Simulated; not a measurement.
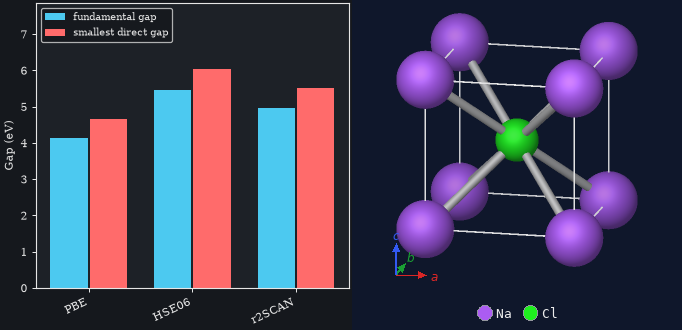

Gaps of NaCl, space group P4/mmm, 2 atoms in the cell, CsCl type, epitaxial (xy) strain −0.9%, at several levels of theory on one cell (plane waves and PAW; edges over the mesh and the special points).

**How does the gap depend on the level, and does its kind change?**

In rising order: PBE 4.14 eV, r2SCAN 4.96 eV and HSE06 5.47 eV. It is indirect at every level.

Cost: 3 timed runs behind this (inputs of 2 atoms) needed 0.83 to 16 s of wall time each, on 4 threads (processor not recorded). The program was a development build.
